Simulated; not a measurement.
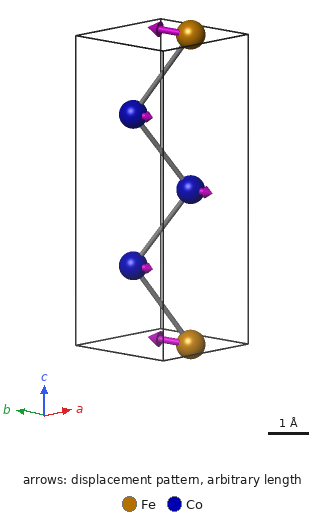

Lattice vibrations of crystalline FeCo3 (a generated structure), space group P-6m2 (No. 187), at the zone centre. The optical levels lie at 53 (×2), 84 (×2), 127 (×2), 215, 221, 275 cm⁻¹. One mode is drawn. The purple arrows give the relative displacements of the atoms. The picture is a ball-and-stick view of the cell of the calculation, seen from a free direction.

Computed with DFT PBE, scalar-relativistic, plane waves, PAW. Set-up: plane-wave cutoff 420 eV; k-point mesh 24 × 24 × 6; occupations gaussian; smearing width 0.2 eV; collinear spin.

The frequencies depend somewhat on the k-mesh and the smearing.

> Which of these frequencies is the drawn mode's?

The level at 53 cm⁻¹. This is the E′ mode (doubly degenerate; one member of the set is drawn), the lowest optical level, infrared- and Raman-active by symmetry. The Fe sublattice moves against the Co (1f) and Co (2h) sublattices, along b; the kinetic energy is shared as Fe 76 %, Co 24 %. The crystal is a metal, so free carriers screen the infrared response.

The PBE phonon run behind this took 16 min of wall time on 4 threads of Intel Xeon 6975P-C (Granite Rapids), with a peak memory of 5.8 GiB. Launch command: `dft run input.yaml --threads 4 --pin off --max-ram 8192MiB --backend cpu --events-out ev --progress --plain --runs-dir out`. The host was shared, and the program was a development build.
